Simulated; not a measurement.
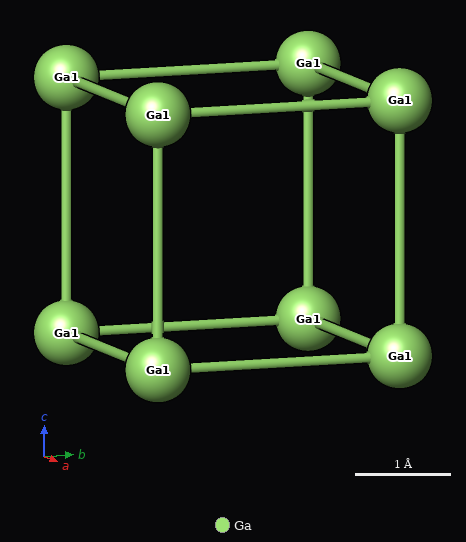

The structure as given in the input (ball-and-stick view of the cell of the calculation, seen slightly off an axis; atoms are numbered from 1 in the order of the input). Near neighbours in the crystal (not all of them lie inside the picture): Ga has 6 Ga at 2.72 Å.

**Ga: geometry relaxation**

Ga (Pm-3m, 1 atom in the cell), computed with DFT, PBE, all-electron LAPW, scalar-relativistic, no spin polarisation.

It belongs to a series of runs on one base structure; here: sc relaxed, LAPW. Figures and captions count atoms from 1; the log counts them from 0 in places.

What the program printed:
```
The last accepted step is kept in [file] (removed where the run ends without a failure and the disk answers)
Ga: projections on atomic orbitals take those of the free atom 1s2 2s2 2p6 3s2 3p6 3d10 4s2 4p1, of charge +0.00 (hamiltonian.pseudopotentials.projection_atoms)
LAPW: plane waves up to 8.707 Å⁻¹, error target 5.0e-4 eV per atom; small_component_spin mean_spin; Ga in spheres of 1.321 Å, 21 of its electrons in bands, Dirac shells [] (how accurate: hamiltonian.pseudopotentials.lapw.basis_error, Limitations)
Engine: dft, aarch64-unknown-linux-gnu
Pseudopotentials: kind: all_electron
Pseudopotential: Ga, LAPW, valence charge 21, lapw/all_electron/scalar/gaussian/Ga, Koelling and Harmon's equation, gaussian nucleus
Functional definition: PBE
  parameter kappa = 0.804
  parameter beta = 0.06672455060314922
  exchange = pbe_x(kappa = kappa, mu = beta*pi^2/3)
  correlation = pbe_c(beta = beta)
Crystal: 1 atoms, lattice volume = 20.184 Å³
Basis set: ecut = 288.8736139247629 eV, 251 PW (Γ), exchange–correlation at level 2
Bands: 15, of which v1, the nominal top of the filled ones, is band 11 counted from 1 (10 counted from 0)
Symmetry: 48 space group operations
Space group: Pm-3m (ITA 221), of the structure as read, at distance tolerance 2.7e-5 Å
k-points: 120 of 3375
Non-local potential: Ga, projectors of the file, none
Initial density: superposition of atomic densities (chi_scale 0.1, normalization cell)
Initial wavefunctions: plane waves of lowest kinetic energy (no species holds an atomic orbital)
Functional: x = pbe(κ = 0.804, μ = 0.2195149727645171), c = pbe(β = 0.06672455060314922)
iter 1 solved again at ethr=4.59e-5 eV; its pass at ethr=1.00e-1 eV (dr2=9.63e-3 eV) is discarded
SCF iter   1: F=—  HF=-52899.791385 eV  |F-HF|=—  |Δ(HF+E_count)|=         —  Δρ=9.54e-3  dr2=9.65e-3  ethr=4.59e-5  ⟨swp⟩=3.2  Hψ=12509  notcnv=0
preconditioner: auto → none  [metal: Δε(μ)=0.061 eV  Ē_g=21.004 eV  σ=0.050 eV  W_gap=0.28  n_scr=6 (ndim 8)  ℏωp=29.8 eV  f_vac=0.000  D(μ)=0.53/eV (n_scr^D=0)  sad-step TF]
SCF iter   2: F=—  HF=-52899.768905 eV  |F-HF|=—  |Δ(HF+E_count)|=   2.25e-2  Δρ=5.15e-3  dr2=2.86e-3  ethr=4.59e-5  ⟨swp⟩=2.0  Hψ=5441  notcnv=0
SCF iter   3: F=—  HF=-52899.765158 eV  |F-HF|=—  |Δ(HF+E_count)|=   3.75e-3  Δρ=3.14e-3  dr2=1.02e-3  ethr=1.36e-5  ⟨swp⟩=2.0  Hψ=4910  notcnv=0
SCF iter   4: F=—  HF=-52899.765306 eV  |F-HF|=—  |Δ(HF+E_count)|=   1.48e-4  Δρ=1.17e-3  dr2=1.42e-4  ethr=4.85e-6  ⟨swp⟩=2.5  Hψ=5006  notcnv=0
iter 5 solved again at ethr=1.77e-8 eV; its pass at ethr=6.76e-7 eV (dr2=3.71e-6 eV) is discarded
SCF iter   5: F=—  HF=-52899.765371 eV  |F-HF|=—  |Δ(HF+E_count)|=   6.56e-5  Δρ=1.88e-4  dr2=3.71e-6  ethr=1.77e-8  ⟨swp⟩=2.0  Hψ=8668  notcnv=0
SCF iter   6: F=-52899.765373 eV  HF=-52899.765373 eV  |F-HF|=1.03e-8  |Δ(HF+E_count)|=   2.09e-6  Δρ=1.52e-5  dr2=2.48e-8  ethr=1.77e-8  ⟨swp⟩=2.8  Hψ=5071  notcnv=0
SCF 1 converged in 6 iterations: F = -52899.765373 eV  dr2 = 2.48e-8
relax step   1: F+E_penalty+E_count = -52899.76537340 eV  Δ(F+E_penalty+E_count) = +0.000e0 eV  max|allowed force component| = 0.000e0 eV/Å  Δτ_max = 0.0000 Å  P = +0.026 GPa  Ω = 20.184 Å³  (6 SCF iters, accepted)
Initial density: handed on by an earlier stage of this run
Initial wavefunctions: those handed on with the density
iter 1 solved again at ethr=1.06e-10 eV; its pass at ethr=1.00e-1 eV (dr2=2.23e-8 eV) is discarded
SCF iter   1: F=—  HF=-52899.765373 eV  |F-HF|=—  |Δ(HF+E_count)|=         —  Δρ=1.50e-5  dr2=2.23e-8  ethr=1.06e-10  ⟨swp⟩=4.1  Hψ=9071  notcnv=0
preconditioner: auto → none  [metal: Δε(μ)=0.073 eV  Ē_g=21.484 eV  σ=0.050 eV  W_gap=0.32  n_scr=6 (ndim 8)  ℏωp=29.8 eV  f_vac=0.014  D(μ)=0.51/eV (n_scr^D=0)]
SCF iter   2: F=-52899.765373 eV  HF=-52899.765373 eV  |F-HF|=5.20e-9  |Δ(HF+E_count)|=   1.00e-8  Δρ=7.62e-6  dr2=6.08e-9  ethr=1.06e-10  ⟨swp⟩=2.4  Hψ=4964  notcnv=0
SCF 2 converged in 2 iterations: F = -52899.765373 eV  dr2 = 6.08e-9
relax step   2: F+E_penalty+E_count = -52899.76537341 eV  Δ(F+E_penalty+E_count) = -6.279e-9 eV  max|allowed force component| = 0.000e0 eV/Å  Δτ_max = 0.0000 Å  P = +0.026 GPa  Ω = 20.184 Å³  stress off target by 2.56e-2 GPa  SCF on the basis re-selected at this cell (its energy is not comparable with the rows above)  (2 SCF iters)
basis re-selected at this cell: Δ(F+E_penalty+E_count) = -6.279e-9 eV, ΔP = +0.000 GPa vs the last step (what re-selecting the basis moved, after the strain that the cell walked since its last selection, with what the two solves' SCF thresholds leave and, on support functions, any second-order correction that the steps lacked; it is no measure of the basis error at this ecutwfc). This SCF's stress stands 2.56e-2 GPa from its target on what of the cell is left free (relax.cell.stress_tol is 5.00e-2 GPa) and its largest allowed force component is 0.00e0 eV/Å (relax.f_tol is 5.00e-3 eV/Å): within both
SCF converged after 2 iterations
Free energy (F): -52899.765373 eV
Harris-Foulkes:  -52899.765373 eV  (|F-HF|=5.20e-9)
Internal energy: -52899.761207 eV  (E = F + TS)
E sigma→0 (E₀):  -52899.763290 eV
Entropy (-TS):   -0.004167 eV (-4.167 meV/atom)
Fermi energy:    10.449281 eV
--- Per-component energies (eV) ---
  E_band       = -792.737788
  E_kinetic    = 53940.005911
  E_xc         = -2059.099886
  E_electrostatic = -104780.667232  (all electrons and nuclei)
  E_smearing   = -0.004167  (= −TS)
  E_closure    = 0.000000  (closes the sum)
  E_atoms      = -52896.944559  (free atoms, spherical and without spin; not in F)
  Σ components = -52899.765373   (vs F -52899.765373, Δ=0.00e0)
  Basis errors (estimates in eV, not in F): energy 1.6e-4 per atom: plane waves 1.6e-4 (8.9e-5 summed), levels above the bands 7.5e-75, relativity 1.5e-8, radial functions 2.7e-6, core shells 1.1e-13; eigenvalues (radial functions only) 4.1e-5; not estimated: angular momenta, meshes, grids; target (lapw.basis_error) 5.0e-4; muffin-tin radii Ga 1.321 Å
--- Forces (eV/Å), atoms counted from 1 ---
  atom   1  Ga    -0.00000000     0.00000000     0.00000000
  max |Σ_I F_I| component: 7.60e-32 eV/Å
--- Stress (GPa, compression-positive) ---
        0.025603      -0.000000       0.000000
       -0.000000       0.025603       0.000000
        0.000000       0.000000       0.025603
  P = ⅓ Tr σ = 0.0256 GPa (0.256 kbar)
--- Band table (eV; the first three rows and the last of 120) ---
  k-point 0: bands = ["-133.1219", "-83.8481", "-83.8481", "-83.8481", "-4.5484", "-4.5484", "-4.0418", "-4.0418", "-4.0418", "0.0076", "19.4324", "19.4324", "19.4324", "22.2757", "22.2757"]
  k-point 1: bands = ["-133.1219", "-83.8484", "-83.8481", "-83.8481", "-4.5467", "-4.5334", "-4.0479", "-4.0479", "-4.0413", "0.0972", "18.0281", "19.5255", "19.5255", "22.3511", "23.2897"]
  k-point 2: bands = ["-133.1219", "-83.8493", "-83.8480", "-83.8480", "-4.5420", "-4.4918", "-4.0651", "-4.0651", "-4.0399", "0.3670", "15.8228", "19.8013", "19.8013", "22.5774", "24.0413"]
  k-point 119: bands = ["-133.1207", "-83.8542", "-83.8542", "-83.8542", "-4.3715", "-4.3702", "-4.3702", "-3.9064", "-3.9064", "12.2095", "13.1187", "13.1187", "14.8834", "18.5057", "18.8223"]
--- Relaxed structure (1 steps of the walk, 1 accepted, 1 SCFs on fresh bases) ---
  F+E_penalty+E_count = -52899.76537341 eV   max|allowed force component| = 0.000e0 eV/Å   (the final SCF, on the basis selected at the relaxed cell)
  cell:  # Å, volume = 20.1838 Å³
    - [2.7227086073, 0.0, 0.0]
    - [0.0, 2.7227086073, 0.0]
    - [0.0, 0.0, 2.7227086073]
  atoms:
    - { symbol: Ga, position: [0.0, 0.0, 0.0] }
--- Löwdin populations: 1 site ---
  site symbol       q [e]
     0     Ga     30.9890
  spilling = 0.000356 (of n_electrons = 31.000000)
```

Trajectory as extended XYZ (Å, eV, eV/Å), 2 frames, from step=1 to step=2:
```
1
Lattice="2.7227 0.0000 0.0000 0.0000 2.7227 0.0000 0.0000 0.0000 2.7227" Properties=species:S:1:pos:R:3:forces:R:3 step=1 energy=-52899.76537 pressure_GPa=0.03
Ga    0.0000    0.0000    0.0000    0.0000   0.0000   0.0000
1
Lattice="2.7227 0.0000 0.0000 0.0000 2.7227 0.0000 0.0000 0.0000 2.7227" Properties=species:S:1:pos:R:3:forces:R:3 step=2 energy=-52899.76537 pressure_GPa=0.03
Ga    0.0000    0.0000    0.0000    0.0000   0.0000   0.0000
```

This output came from the following input.

Input:
```yaml
crystal:
  lattice:
    - [2.7227086073, 0.0, 0.0]
    - [0.0, 2.7227086073, 0.0]
    - [0.0, 0.0, 2.7227086073]
  atoms:
    - { symbol: Ga, position: [0.0, 0.0, 0.0] }
kpoints:
  mp_grid: { grid: [15, 15, 15] }
scf:
  occupations: { method: fermi_dirac, width: 0.05 }
hamiltonian:
  xc: pbe
  pseudopotentials: { kind: all_electron, lapw: { basis_error: 0.0005 } }
output:
  forces: true
  stress: true
  eigenvalues: true
  populations: true
relax:
  f_tol: 0.005
  max_steps: 25
  cell: {}
```

Launched with:
```bash
dft run input.yaml --threads 1 --pin off --max-ram 3072MiB --backend cpu --events-out ev --progress --plain --runs-dir out
```

Key numbers:

| quantity | value |
| --- | --- |
| outcome | converged |
| space group (tolerance 0.01 Å) | Pm-3m (221) |
| electrons in bands | 21 |
| free energy | −52899.7654 eV |
| Fermi energy | 10.449 eV |
| pressure | 0.03 GPa |
| final volume | 20.18 Å³ |
| largest force (length of the vector) at the end | under 0.001 eV/Å |
| final cell | a = 2.723 Å, b = 2.723 Å, c = 2.723 Å, α = 90.00°, β = 90.00°, γ = 90.00° |
| hardware | 1 thread of Arm Neoverse V1, 24 GiB of memory available, shared host |
| wall time | 16 s |
| peak memory | 0.31 GiB |
